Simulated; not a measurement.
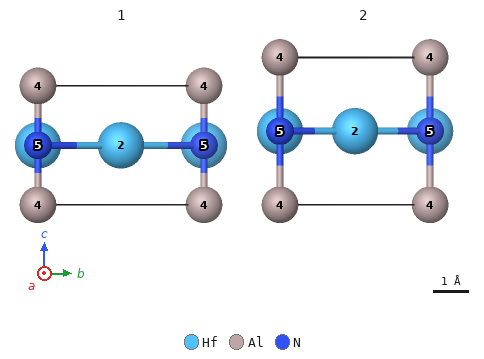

Two geometries of crystalline Hf3AlN (a generated structure, set up in P6/mmm) (coarse preliminary run), drawn at one scale. One is the start of a relaxation, the other its converged end. The picture is a ball-and-stick view of the cell of the calculation, seen along the a axis.

Theory: DFT PBE, scalar-relativistic, plane waves, PAW. Set-up: plane-wave cutoff 420 eV; k-point mesh 6 × 6 × 4; occupations gaussian; smearing width 0.1 eV; no spin polarisation; cell and atoms relaxed; force threshold 0.04 eV/Å; at most 70 steps.

Which one is relaxed?

Answer. Structure 1 is the relaxed one. The atoms keep their places relative to the cell (all moves are under 0.005 Å). The volume changes by −1.3 %, with a = b 5.054 → 5.589 Å (+10.6 %), c 4.295 → 3.467 Å (−19.3 %). Some distances before and after: Hf–Hf 4.295 → 3.467 Å, Al–N 2.148 → 1.734 Å, Hf–N 2.527 → 2.795 Å, Hf–Hf 2.527 → 2.795 Å. The space group stays P6/mmm (No. 191). The energy falls by 629 meV per atom in 5 accepted moves (6 points after the start). All forces vanish by symmetry, so only the cell relaxes. The pressure goes from 8.45 to 0.10 GPa. At 1 point the geometry stayed and the basis and grid were re-selected for the new cell (energy shift of 5.6 meV per atom at most each time). The run took 60 s on 1 thread of Arm Neoverse V2 (shared host), peak memory 0.41 GiB.
